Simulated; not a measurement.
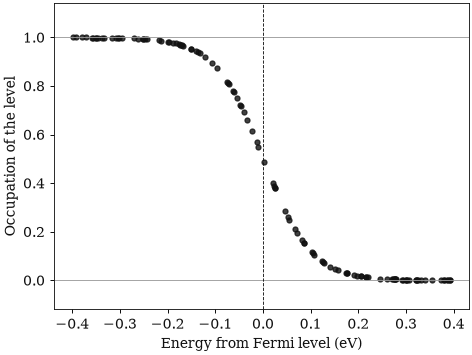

Occupations of the one-electron levels of the k mesh against their energy, from a run on Sc, space group Fm-3m (No. 225), 1 atom in the cell, with the program.

> Name the smearing function and its width.

Fermi-Dirac smearing with a width of 0.05 eV. The occupations stay between 0 and 1 and have long exponential tails; the slope at the Fermi level is 1/(4 × width).

Timing: the run behind this took 9.2 s on one thread of Arm Neoverse V1. The host was shared, so the time is rough. The program was a development build.
